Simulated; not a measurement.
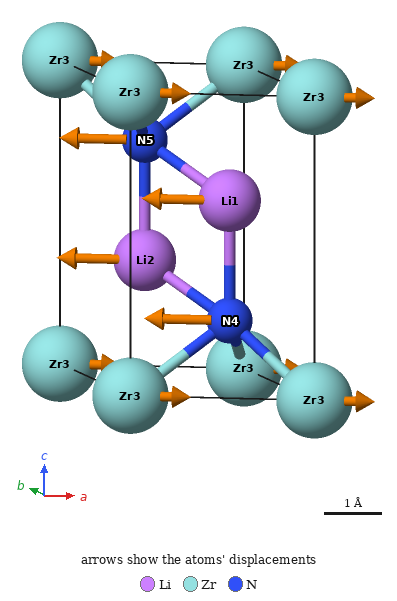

The lowest optical mode of a crystal of Li$_{2}$ZrN$_{2}$ (a generated structure), space group P-3m1 (No. 164), at the zone centre. The orange arrows are the displacements of the atoms (eigenvector over the root of the mass), of arbitrary overall length and sign. The picture is a ball-and-stick view of the cell of the calculation, seen slightly off an axis.

Computed with DFT PBE, scalar-relativistic, plane waves, PAW. Set-up: plane-wave cutoff 420 eV; k-point mesh 12 × 12 × 6; occupations fixed; no spin polarisation.

Frequencies are those without the non-analytic (LO–TO) term.

Question: Is this crystal at a minimum with respect to the drawn distortion?

Answer: Yes: this softest mode has a real frequency, and so have all others here. That speaks for this wave vector alone: the rest of the zone isn't judged here. This is the E_u mode (doubly degenerate; one member of the set is drawn) at 192 cm⁻¹, the lowest optical level, infrared-active by symmetry. The N and Li sublattices move against the Zr sublattice, along a; the kinetic energy is shared as N 48 %, Zr 31 %, Li 21 %. Its infrared intensity is 66 (D/Å)²/amu for the set.

Cost: the PBE phonon run behind this needed 27 min on one thread of Intel Xeon at 2.5 GHz (Skylake/Cascade Lake), with a peak memory of 1.4 GiB. The command was `dft run input.yaml --threads 1 --pin off --max-ram 2560MiB --backend cpu --events-out ev --progress --plain --runs-dir out`. The host was shared, and the program was a development build.
